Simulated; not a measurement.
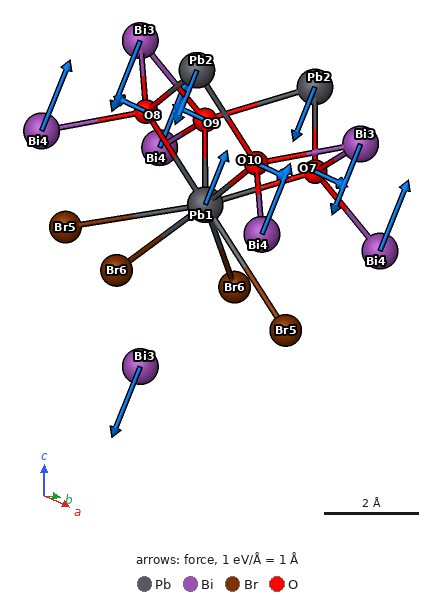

Starting geometry of solid BiPbBrO2 (a generated structure, set up in Cmcm) with the computed forces as blue arrows. A ball-and-stick model of the atoms within 4.2 Å of the atom that moves most (axes of the cell of the calculation), seen from a free direction.

The start is a swapped structure.

Computed with DFT, PAW plane waves, PBE.

Input
```yaml
crystal:
  lattice:
    - [-5.764862, 0.0, 0.0]
    - [0.0, -5.711588, 0.0]
    - [2.882431, 0.0, 6.364707]
  atoms:
    - { symbol: Pb, position: [0.385, 0.75, 0.77] }
    - { symbol: Pb, position: [0.615, 0.25, 0.23] }
    - { symbol: Bi, position: [0.09, 0.75, 0.18] }
    - { symbol: Bi, position: [0.91, 0.25, 0.82] }
    - { symbol: Br, position: [0.75, 0.75, 0.5] }
    - { symbol: Br, position: [0.25, 0.25, 0.5] }
    - { symbol: O, position: [0.75, 0.0, 0.0] }
    - { symbol: O, position: [0.25, 0.5, 0.0] }
    - { symbol: O, position: [0.25, 0.0, 0.0] }
    - { symbol: O, position: [0.75, 0.5, 0.0] }
  symmetry: { tolerance: 0.0003 }
kpoints:
  mp_grid: { grid: [4, 4, 4], shift: [0, 0, 0] }
magnetization:
  spin_polarized: false
scf:
  occupations: { method: fermi_dirac }
  lower_state_search: "off"
hamiltonian:
  pseudopotentials: { kind: paw }
  xc: pbe
basis:
  ecutwfc: 420
  fft_grid_basis: typed
relax:
  max_steps: 80
output:
  forces: true
  stress: true
  eigenvalues: true
  bader: true
  populations: true
  elf: true
  write_potential: true
  volumetric_format: npy
  dos:
    e_range: [-12, 8]
    de: 0.05
    projected: { site_lists: { Bi: [Bi], Br: [Br], O: [O], Pb: [Pb] } }
checkpoint:
  read: saved_state
```

Launched with:
```bash
dft run input.yaml --threads 2 --pin off --max-ram 2560MiB --backend cpu --events-out ev --progress --plain --runs-dir out
```

Is this structure relaxed? If not, where do the atoms go?

Answer. It isn't relaxed: the largest force vector, on Bi atoms, is 1.67 eV/Å. The final displacements follow the starting forces only in part (cosine between the two patterns 0.85). Over 5 geometry steps the energy falls by 43.1 meV per atom. The largest force component goes from 1.7 to 0.00081 eV/Å. The largest moves, 0.15 Å, are those of Pb1 and Pb2. Pb1 goes along [1 0 2]. By element the largest moves are Pb 0.15 Å, O 0.08 Å, Br 0.06 Å, Bi 0.05 Å. The cell doesn't change. Among the contacts that change: Pb1–Br5 3.356 → 3.468 Å, Bi3–O10 2.330 → 2.254 Å, Pb1–Br6 3.333 → 3.381 Å, Pb1–O10 2.502 → 2.466 Å. Among the angles between lasting bonds that change: O7–Pb1–O8 108.4° → 115.6°, Pb1–O10–Pb2 109.7° → 103.8°, O7–Pb1–O9 70.3° → 76.2°. The space group stays Cmcm (No. 63).

Timing: the run behind this (10 atoms in its input) took 94 s (wall time) on 2 threads of Arm Neoverse V1, with a peak memory of 0.64 GiB. The host was shared, so the time is rough. The program was a development build.
